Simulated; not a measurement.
# GePd (Pm-3m): a series of runs

Runs on GePd. Level: r2SCAN+U. Tasks: projected density of states.

Program: an electronic-structure code. These are calculated values, not measurements. Logs are shortened: lines on timing, memory, paths and dates and some standing lists are left out, and cuts for length are marked.

**1. Starting point**

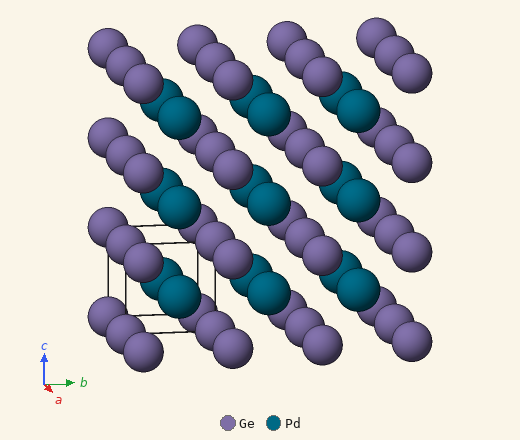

The structure, seen slightly off an axis (germanium purple, palladium blue).

The cell was built by a generator and needn't be a form met in nature.

**2. Projected density of states, r2SCAN+U**

File input.yaml:

```yaml
crystal:
  lattice:
    - [3.17167, 0.0, 0.0]
    - [0.0, 3.17167, 0.0]
    - [0.0, 0.0, 3.17167]
  atoms:
    - { symbol: Ge, position: [0.0, 0.0, 0.0] }
    - { symbol: Pd, position: [0.5, 0.5, 0.5] }
hamiltonian:
  xc: r2scan
  pseudopotentials: { kind: paw }
  hubbard: { sites: [{ species: Pd, l: d, u_eff: 6.0 }] }
kpoints:
  mp_grid: { grid: [8, 8, 8] }
scf:
  occupations: { method: fermi_dirac, width: 0.05 }
  n_extra_bands: 6
output:
  forces: true
  stress: true
  eigenvalues: true
  dos: { projected: true, de: 0.05, nscf_kmesh: { grid: [12, 12, 12] } }
  write_density: true
  write_potential: true
  elf: true
  volumetric_format: npy
```

Potentials or basis: built-in PAW.

Launch:

```console
dft run input.yaml --threads 2 --pin off --max-ram 5632MiB --backend cpu --events-out ev --progress --plain --runs-dir out
```

Standard output:

```text
Warning: RAYON_NUM_THREADS=2 ignored (pool sized by the plan → 2); use --threads N
Ge: projections on atomic orbitals take those of the free atom [Ar] 3d10 4s2 4p2, of charge +0.00 (hamiltonian.pseudopotentials.projection_atoms); the dataset's partial waves leave at most 1.2e-6 of an orbital's norm unspanned inside its sphere
Pd: projections on atomic orbitals take those of the free atom [Ar 3d10] 4s2 4p6 4d10, of charge +0.00 (hamiltonian.pseudopotentials.projection_atoms); the dataset's partial waves leave at most 1.0e-5 of an orbital's norm unspanned inside its sphere
scf.n_extra_bands = 6 over 16 filled bands (N_el = 32.0): the run solves 22 bands
Engine: dft, x86_64-unknown-linux-gnu
Pseudopotentials: kind: paw
Pseudopotential: Ge, paw, valence charge 14, recommended cutoff 500 eV (meta_gga), Ge.paw
Pseudopotential: Pd, paw, valence charge 18, recommended cutoff 500 eV (meta_gga), Pd.paw
Functional definition: r2SCAN
  parameter k0 = 0.174
  parameter k1 = 0.065
  parameter a1 = 4.9479
  exchange = r2scan_x(k0 = k0, k1 = k1, a1 = a1)
  correlation = r2scan_c
Crystal: 2 atoms, lattice volume = 31.905 Å³
Basis set: ecut = 500 eV, 799 PW (Γ), exchange–correlation on 96×96×96 points (64 copies of the dense FFT grid, shifted against one another)
Bands: 22, of which v1, the nominal top of the filled ones, is band 16 counted from 1 (15 counted from 0)
Symmetry: 48 space group operations
Space group: Pm-3m (ITA 221), of the structure as read, at distance tolerance 3.2e-5 Å
k-points: 35 of 512
Non-local potential: Ge, projectors of the file, l = 0: 2, l = 1: 2, l = 2: 3, l = 3: 1
Non-local potential: Pd, projectors of the file, l = 0: 2, l = 1: 2, l = 2: 2, l = 3: 1
PAW form: soft (Blöchl's): semilocal exchange-correlation on the pseudo side does not see the compensation charge
PAW frozen core: Ge, regenerated for the run's functional (the file was generated under x = pbe(κ = 0.804, μ = 0.2195149727645171), c = pbe(β = 0.06672455060314922))
PAW frozen core: Pd, regenerated for the run's functional (the file was generated under x = pbe(κ = 0.804, μ = 0.2195149727645171), c = pbe(β = 0.06672455060314922))
PAW one-centre angular grid: Ge, 590 points (default); XC on 160 Gauss nodes
PAW one-centre angular grid: Pd, 590 points (default); XC on 160 Gauss nodes
Initial density: superposition of atomic densities (chi_scale 0.1, normalization cell, long waves kept (reshape's long-wave potential 0.00 eV rms))
Initial wavefunctions: pseudopotential atomic-orbital guess
Functional: x = r2scan, c = r2scan; τ floored in thin density (d = 2e-4 eV/Å³)
SCF iter   1: F=—  HF=-11288.070873 eV  |F-HF|=—  |Δ(HF+E_count)|=         —  Δρ=9.77e-2  dr2=4.00e0  dr2_τ=8.65e-2  ethr=3.10e-3  ⟨swp⟩=5.1  Hψ=3286  notcnv=0  defer=1
preconditioner: auto → none  [insulator: Δε(μ)=0.248 eV  Ē_g=21.772 eV  σ=0.050 eV  W_gap=0.66  n_scr=6 (ndim 8)  ℏωp=32.2 eV  f_vac=0.000  D(μ)=0.60/eV (n_scr^D=0)  ε∞_Penn≈3.2]
SCF iter   2: F=—  HF=-11287.990181 eV  |F-HF|=—  |Δ(HF+E_count)|=   8.07e-2  Δρ=8.47e-2  dr2=2.59e0  dr2_τ=3.08e-1  ethr=3.10e-3  ⟨swp⟩=3.0  Hψ=1934  notcnv=0  defer=44
SCF iter   3: F=—  HF=-11287.303242 eV  |F-HF|=—  |Δ(HF+E_count)|=   6.87e-1  Δρ=1.29e-2  dr2=2.04e-2  dr2_τ=1.48e-3  ethr=3.10e-3  ⟨swp⟩=2.6  Hψ=1449  notcnv=0  defer=45
SCF iter   4: F=—  HF=-11287.323242 eV  |F-HF|=—  |Δ(HF+E_count)|=   2.00e-2  Δρ=4.13e-3  dr2=9.11e-3  dr2_τ=5.34e-4  ethr=6.38e-5  ⟨swp⟩=2.1  Hψ=1460  notcnv=0  defer=45
SCF iter   5: F=—  HF=-11287.321649 eV  |F-HF|=—  |Δ(HF+E_count)|=   1.59e-3  Δρ=1.21e-3  dr2=8.30e-4  dr2_τ=3.33e-5  ethr=2.85e-5  ⟨swp⟩=1.9  Hψ=789  notcnv=0  defer=45
SCF iter   6: F=—  HF=-11287.321483 eV  |F-HF|=—  |Δ(HF+E_count)|=   1.66e-4  Δρ=8.18e-5  dr2=1.36e-6  dr2_τ=4.80e-8  ethr=2.59e-6  ⟨swp⟩=1.9  Hψ=867  notcnv=0  defer=45
SCF iter   7: F=—  HF=-11287.321488 eV  |F-HF|=—  |Δ(HF+E_count)|=   5.52e-6  Δρ=2.71e-5  dr2=9.09e-8  dr2_τ=1.52e-8  ethr=3.13e-10  ⟨swp⟩=13.1  Hψ=6235  notcnv=0
SCF iter   8: F=-11287.321488 eV  HF=-11287.321488 eV  |F-HF|=3.04e-9  |Δ(HF+E_count)|=   1.93e-8  Δρ=6.13e-6  dr2=5.34e-9  dr2_τ=1.28e-9  ethr=2.84e-10  ⟨swp⟩=7.8  Hψ=4168  notcnv=0
SCF 1 converged in 8 iterations: F = -11287.321488 eV  dr2 = 5.34e-9
NSCF: frozen V_eff on 84 k-points
SCF converged after 8 iterations
Free energy (F): -11287.321488 eV
Harris-Foulkes:  -11287.321488 eV  (|F-HF|=3.04e-9)
Internal energy: -11287.314148 eV  (E = F + TS)
E sigma→0 (E₀):  -11287.317818 eV
Entropy (-TS):   -0.007341 eV (-3.670 meV/atom)
Fermi energy:    15.617054 eV
--- Per-component energies (eV) ---
  E_band       = -299.519618
  E_kinetic    = 630.156276
  E_local      = -3915.525879  (includes V_loc(G=0)·N_el)
  E_nonlocal   = 637.442143
  E_hartree    = 1663.419081
  E_xc         = -229.656620
  E_vxc        = -301.459705  (∫ρ·V_xc dr)
  E_hubbard    = 1.390320  (on-site DFT+U / exact-exchange correction)
  E_vhub       = -25.734306  (the Hubbard potential's part of the band-sum identity)
  E_paw        = -5806.298751  (= ΣΔE_a)
  E_vpaw       = -672.604145  (= ΣTr[D̂ρ^β])
  E_aug_tail   = 0.000114  (compensation charges beyond the density's cutoff)
  E_vtau       = 21.369323  (kinetic-family band-sum trace: ∫τ·v_τ [+ j·A + Jᵃ·Aᵃ] dr)
  E_ewald      = -4266.702979
  E_core_change = -1.537852  (= ΣΔE_core)
  E_smearing   = -0.007341  (= −TS)
  E_closure    = 0.000000  (closes the sum)
  Σ components = -11287.321488   (vs F -11287.321488, Δ=0.00e0)
--- Forces (eV/Å), atoms counted from 1 ---
  atom   1  Ge    -0.00000000     0.00000000    -0.00000000
  atom   2  Pd     0.00000000     0.00000000     0.00000000
  max |Σ_I F_I| component: 7.57e-29 eV/Å
--- Stress (GPa, compression-positive) ---
       -1.109228      -0.000000       0.000000
        0.000000      -1.109228      -0.000000
       -0.000000      -0.000000      -1.109228
  P = ⅓ Tr σ = -1.1092 GPa (-11.092 kbar)
--- Band table (eV; the first three rows and the last of 35) ---
  k-point 0: bands = ["-69.9094", "-34.8663", "-34.8663", "-34.8663", "-9.8419", "-9.8419", "-9.7851", "-9.7851", "-9.7851", "3.4489", "9.4354", "9.4354", "11.8380", "11.8380", "11.8380", "18.3607", "18.3607", "18.3607", "23.1520", "25.9250", "25.9250", "35.1437"]
  k-point 1: bands = ["-69.9090", "-34.8744", "-34.8657", "-34.8657", "-9.8407", "-9.8329", "-9.7870", "-9.7870", "-9.7845", "3.6886", "9.4873", "9.5072", "11.6266", "11.6266", "11.8497", "16.9228", "18.8213", "18.8213", "23.9205", "25.7022", "27.2115", "33.4304"]
  k-point 2: bands = ["-69.9087", "-34.8932", "-34.8642", "-34.8642", "-9.8378", "-9.8112", "-9.7917", "-9.7917", "-9.7829", "4.3788", "9.5071", "9.6165", "11.1842", "11.1842", "11.8783", "14.8657", "20.0030", "20.0030", "24.5108", "25.1643", "30.2416", "30.4519"]
  k-point 34: bands = ["-69.9013", "-34.9071", "-34.9071", "-34.9071", "-9.8167", "-9.8167", "-9.8167", "-9.7471", "-9.7471", "8.6610", "8.6610", "8.6610", "10.6117", "12.3310", "12.3310", "18.9723", "18.9723", "18.9723", "19.6107", "19.6107", "19.6107", "24.1126"]
Occupation matrices written to <dir>
```

It took 5.1 s on 2 threads of Intel Xeon Platinum 8259CL at 2.50GHz (Skylake/Cascade Lake), shared host; peak memory 0.46 GiB.

What came out:

* Free energy: -11287.3215 eV
* Pressure: -1.1 GPa
* Band gap on the k mesh: none (metal or under the smearing width)
* Density of states at the Fermi level: 0.79 states/eV per cell

States per cell in windows of 1 eV (zero at the Fermi level; states under -8 eV left out):
```tsv
from (eV)	total	Pd 4d	Ge 4p	Ge 4s	Pd 4s
-8.0	0.12	0.06	0.05	0.01	0.00
-7.0	2.42	1.83	0.54	0.02	0.01
-6.0	2.60	2.31	0.27	0.01	0.00
-5.0	3.76	3.42	0.26	0.06	0.00
-4.0	0.92	0.66	0.15	0.09	0.00
-3.0	0.68	0.33	0.26	0.07	0.00
-2.0	0.83	0.28	0.45	0.07	0.00
-1.0	0.74	0.16	0.40	0.14	0.00
0.0	0.79	0.13	0.47	0.15	0.00
1.0	0.54	0.06	0.36	0.09	0.00
2.0	0.53	0.05	0.40	0.04	0.00
3.0	0.92	0.08	0.60	0.02	0.00
4.0	0.91	0.06	0.57	0.01	0.00
5.0	0.93	0.04	0.56	0.00	0.00
6.0	0.49	0.01	0.10	0.00	0.00
7.0	0.43	0.01	0.02	0.00	0.00
```

Eigenvalues of the final occupation matrices:
| site | spin | trace | eigenvalues |
| --- | --- | --- | --- |
| site 1 | 1 | 4.75 | 0.93 0.93 0.93 0.98 0.98 |

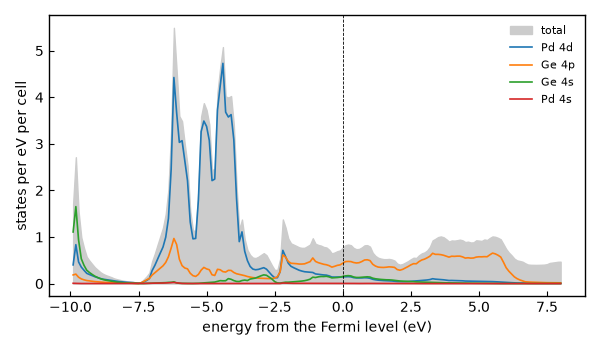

Density of states, up to where the computed bands end.

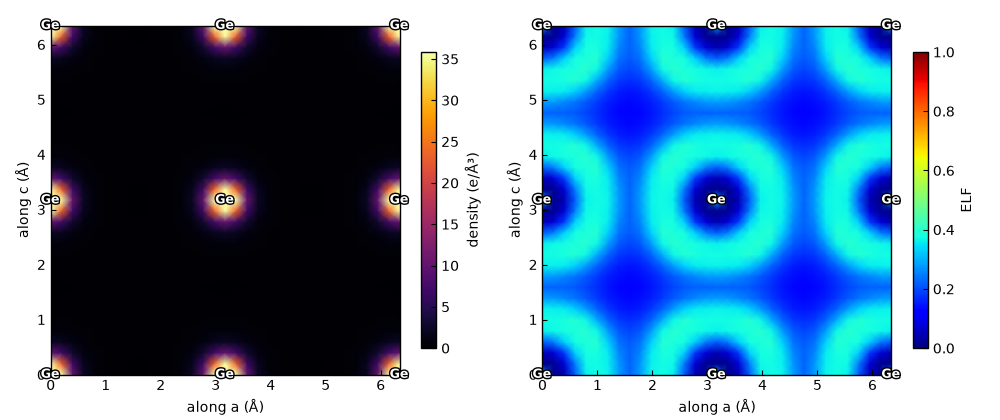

Density (left) and ELF (right) in the ac plane at y = 0.000 (fractional), which holds Ge. Only atoms in the plane are labelled; the density scale stops at 35.84 e/Å³. Both are smooth PAW fields of the valence electrons: close to the nuclei they are not physical.

Caveat: U without spin polarisation on a metal has little footing; the PAW data sets come from PBE, with cores solved anew for the run's functional, which leaves a small shift of forces and pressure; the U is typed as a test and isn't derived for this compound; the density of states is complete only up to the lowest level of the last band computed.

**3. Projected density of states, r2SCAN+U**

input.yaml: that of step 2 with these lines changed.

```diff
@@ -11,3 +11,3 @@
   pseudopotentials: { kind: paw }
-  hubbard: { sites: [{ species: Pd, l: d, u_eff: 6.0 }] }
+  hubbard: { sites: [{ species: Pd, l: d, u_eff: 8.0 }] }
 kpoints:
@@ -22,5 +22 @@
   dos: { projected: true, de: 0.05, nscf_kmesh: { grid: [12, 12, 12] } }
-  write_density: true
-  write_potential: true
-  elf: true
-  volumetric_format: npy
```

Potentials or basis: built-in PAW.

Launch:

```console
dft run input.yaml --threads 2 --pin off --max-ram 5632MiB --backend cpu --events-out ev --progress --plain --runs-dir out
```

Standard output:

```text
Warning: RAYON_NUM_THREADS=2 ignored (pool sized by the plan → 2); use --threads N
Ge: projections on atomic orbitals take those of the free atom [Ar] 3d10 4s2 4p2, of charge +0.00 (hamiltonian.pseudopotentials.projection_atoms); the dataset's partial waves leave at most 1.2e-6 of an orbital's norm unspanned inside its sphere
Pd: projections on atomic orbitals take those of the free atom [Ar 3d10] 4s2 4p6 4d10, of charge +0.00 (hamiltonian.pseudopotentials.projection_atoms); the dataset's partial waves leave at most 1.0e-5 of an orbital's norm unspanned inside its sphere
scf.n_extra_bands = 6 over 16 filled bands (N_el = 32.0): the run solves 22 bands
[... 10 set-up lines as earlier in the session ...]
Crystal: 2 atoms, lattice volume = 31.905 Å³
Basis set: ecut = 500 eV, 799 PW (Γ), exchange–correlation on 96×96×96 points (64 copies of the dense FFT grid, shifted against one another)
Bands: 22, of which v1, the nominal top of the filled ones, is band 16 counted from 1 (15 counted from 0)
[... 2 set-up lines as earlier in the session ...]
k-points: 35 of 512
[... 1 set-up line as earlier in the session ...]
[... 31 lines left out ...]
  E_nonlocal   = 637.791849
  E_hartree    = 1666.826516
  E_xc         = -229.777142
  E_vxc        = -301.624455  (∫ρ·V_xc dr)
  E_hubbard    = 1.656121  (on-site DFT+U / exact-exchange correction)
  E_vhub       = -34.933320  (the Hubbard potential's part of the band-sum identity)
  E_paw        = -5806.661313  (= ΣΔE_a)
  E_vpaw       = -673.104793  (= ΣTr[D̂ρ^β])
  E_aug_tail   = 0.000114  (compensation charges beyond the density's cutoff)
  E_vtau       = 21.383379  (kinetic-family band-sum trace: ∫τ·v_τ [+ j·A + Jᵃ·Aᵃ] dr)
  E_ewald      = -4266.702979
  E_core_change = -1.537852  (= ΣΔE_core)
  E_smearing   = -0.008761  (= −TS)
  E_closure    = 0.000000  (closes the sum)
  Σ components = -11286.883050   (vs F -11286.883050, Δ=0.00e0)
--- Forces (eV/Å), atoms counted from 1 ---
  atom   1  Ge    -0.00000000    -0.00000000    -0.00000000
  atom   2  Pd     0.00000000     0.00000000    -0.00000000
  max |Σ_I F_I| component: 1.89e-29 eV/Å
--- Stress (GPa, compression-positive) ---
        0.314341      -0.000000       0.000000
        0.000000       0.314341       0.000000
        0.000000       0.000000       0.314341
  P = ⅓ Tr σ = 0.3143 GPa (3.143 kbar)
--- Band table (eV; the first three rows and the last of 35) ---
  k-point 0: bands = ["-69.5761", "-34.5517", "-34.5517", "-34.5517", "-9.9727", "-9.9727", "-9.9149", "-9.9149", "-9.9149", "3.4224", "8.6565", "8.6565", "11.1547", "11.1547", "11.1547", "18.3269", "18.3269", "18.3269", "23.1594", "25.9424", "25.9424", "35.1514"]
  k-point 1: bands = ["-69.5758", "-34.5601", "-34.5511", "-34.5511", "-9.9714", "-9.9636", "-9.9167", "-9.9167", "-9.9142", "3.6611", "8.7097", "8.7496", "10.9519", "10.9519", "11.1666", "16.8859", "18.7776", "18.7776", "23.9265", "25.7096", "27.2166", "33.4326"]
  k-point 2: bands = ["-69.5757", "-34.5793", "-34.5496", "-34.5496", "-9.9681", "-9.9416", "-9.9211", "-9.9211", "-9.9125", "4.3458", "8.8420", "8.8434", "10.5210", "10.5210", "11.1958", "14.7641", "19.9439", "19.9439", "24.5175", "25.1503", "30.2376", "30.4558"]
  k-point 34: bands = ["-69.5679", "-34.5931", "-34.5931", "-34.5931", "-9.9455", "-9.9455", "-9.9455", "-9.8772", "-9.8772", "8.0869", "8.0869", "8.0869", "10.5243", "11.6085", "11.6085", "18.8266", "18.8266", "18.8266", "19.6519", "19.6519", "19.6519", "24.2050"]
Occupation matrices written to <dir>
```

dos.tsv:

```text
# E-E_F[eV]	g_bin_mean(E)[states/eV]	N(E)
# format = dft-dos/2
# fermi_ev = 15.678937
# fermi_mp_grid = 12 12 12
# fermi_mp_shift = 0 0 0
# nscf_kmesh_grid = 12 12 12
# nscf_kmesh_shift = 0 0 0
# tetrahedron_fermi_ev = 15.631613
# g_bin_mean(E): the states in a bin one row spacing wide, centred on E, divided by that spacing. States that the method places at a single energy (under output.dos.method: tetrahedron, those of a tetrahedron whose four corners have one energy) are counted whole in the row whose bin holds that energy (on the edge of two bins, in the lower row). The sum of g_bin_mean over a run of rows, times the row spacing, is the number of states from half a spacing under the first of them to half a spacing over the last (a plain sum, not the trapezoid rule).
-85.755958	0.000000e0	0.000000e0
-85.705958	0.000000e0	0.000000e0
-85.655958	0.000000e0	0.000000e0
-85.605958	0.000000e0	0.000000e0
-85.555958	0.000000e0	0.000000e0
-85.505958	0.000000e0	0.000000e0
[... 2108 lines left out ...]
19.944042	0.000000e0	4.400000e1
19.994042	0.000000e0	4.400000e1
```

Wall time 4.8 s (2 threads of Intel Xeon Platinum 8259CL at 2.50GHz (Skylake/Cascade Lake), shared host); peak memory 0.45 GiB.

Results:

| Item | Value |
| --- | --- |
| Free energy | -11286.8831 eV |
| Pressure | 0.3 GPa |
| Band gap on the k mesh | none (metal or under the smearing width) |
| Density of states at the Fermi level | 0.75 states/eV per cell |

States per cell in windows of 1 eV (zero at the Fermi level; states under -8 eV left out):
```csv
from (eV),total,Pd 4d,Ge 4p,Ge 4s,Pd 4s
-8.0,0.41,0.28,0.12,0.01,0.00
-7.0,3.25,2.74,0.46,0.01,0.01
-6.0,3.13,2.86,0.23,0.02,0.00
-5.0,2.57,2.29,0.20,0.07,0.00
-4.0,0.55,0.26,0.13,0.14,0.00
-3.0,0.65,0.25,0.33,0.05,0.00
-2.0,0.74,0.20,0.44,0.07,0.00
-1.0,0.72,0.13,0.42,0.14,0.00
0.0,0.78,0.11,0.48,0.14,0.00
1.0,0.55,0.06,0.37,0.09,0.00
2.0,0.51,0.04,0.39,0.04,0.00
3.0,0.86,0.07,0.61,0.02,0.00
4.0,0.91,0.05,0.57,0.01,0.00
5.0,0.95,0.04,0.59,0.00,0.00
6.0,0.52,0.01,0.13,0.00,0.00
7.0,0.42,0.01,0.02,0.00,0.00
```

Eigenvalues of the final occupation matrices:
| site | spin | trace | eigenvalues |
| --- | --- | --- | --- |
| site 1 | 1 | 4.78 | 0.94 0.94 0.94 0.98 0.98 |

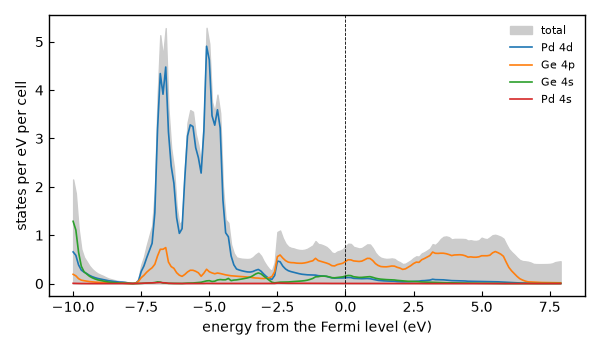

Density of states, up to where the computed bands end.

Caveat: U without spin polarisation on a metal has little footing; the PAW data sets come from PBE, with cores solved anew for the run's functional, which leaves a small shift of forces and pressure; the U is typed as a test and isn't derived for this compound; the density of states is complete only up to the lowest level of the last band computed.
